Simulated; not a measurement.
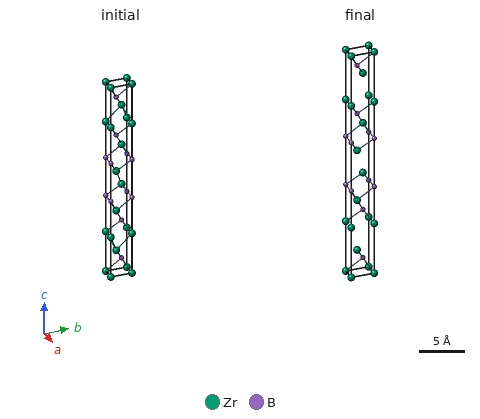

The structure of crystalline Zr3B2 (built on the tetradymite_166 type) (coarse preliminary run) before (left) and after (right) a relaxation, at one scale.

A ball-and-stick model of the conventional cell (3 times the calculation's cell), seen slightly off an axis. Lengths and directions refer to the drawn axes.

Case: tetradymite type (R-3m, No. 166).

Theory: DFT PBE, scalar-relativistic, plane waves, PAW.

Input file:
```yaml
crystal:
  lattice:
    - [1.5735248964, 0.9084750225, 7.2940860743]
    - [-1.5735248964, 0.9084750225, 7.2940860743]
    - [0.0, -1.816950045, 7.2940860743]
  atoms:
    - { symbol: Zr, position: [0.0, 0.0, 0.0] }
    - { symbol: Zr, position: [0.2095, 0.2095, 0.2095] }
    - { symbol: Zr, position: [0.7905, 0.7905, 0.7905] }
    - { symbol: B, position: [0.4, 0.4, 0.4] }
    - { symbol: B, position: [0.6, 0.6, 0.6] }
basis:
  ecutwfc: 420
kpoints:
  mp_grid: { grid: [6, 6, 6] }
hamiltonian:
  xc: pbe
scf:
  occupations: { method: gaussian, width: 0.1 }
  lower_state_search: "off"
output:
  forces: true
  stress: true
  eigenvalues: true
relax:
  adjacent_minimum: "off"
  f_tol: 0.04
  max_steps: 70
  cell: { stress_tol: 0.4 }
```

Command:
```bash
dft run input.yaml --threads 1 --pin off --max-ram 2560MiB --backend cpu --events-out ev --progress --plain --runs-dir out
```

> Describe what moved and what it gained.

After 7 accepted moves (9 points after the start) the energy has fallen by 3.381 eV per cell of the calculation. Largest force component: 1.6 eV/Å at the start, 0.027 eV/Å at the end. Pressure: 51.41 GPa at the start and 0.08 GPa at the end. At 2 points the geometry stayed and the basis and grid were re-selected for the new cell (energy shift of 40.0 meV per cell of the calculation at most each time). The largest moves relative to the cell, 0.40 Å, are those of Zr2 and Zr3. Zr2 goes along +c. By element the largest moves are Zr 0.40 Å, B 0.23 Å. The drawn cell changes as follows: a = b 3.147 → 3.418 Å (+8.6 %), c 21.882 → 25.604 Å (+17.0 %); the volume changes by +38.0 %. Near-neighbour distances that change, for instance: Zr2–Zr3 2.611 → 3.579 Å, Zr1–Zr1 3.147 → 3.418 Å, Zr2–B5 2.206 → 2.360 Å, Zr1–Zr2 3.263 → 3.405 Å. Near contacts open: Zr2–Zr3 (2.61 → 3.58 Å). Bond angles that change, for instance: B4–Zr1–B5 95.0° → 92.3°, Zr1–B4–Zr1 85.0° → 87.7°, B4–Zr1–B4 85.0° → 87.7°. The space group stays R-3m (No. 166).

Cost: the PBE cell relaxation behind this (5 atoms in its input) needed 77 s of wall time on one thread (processor not recorded). The program was a development build.
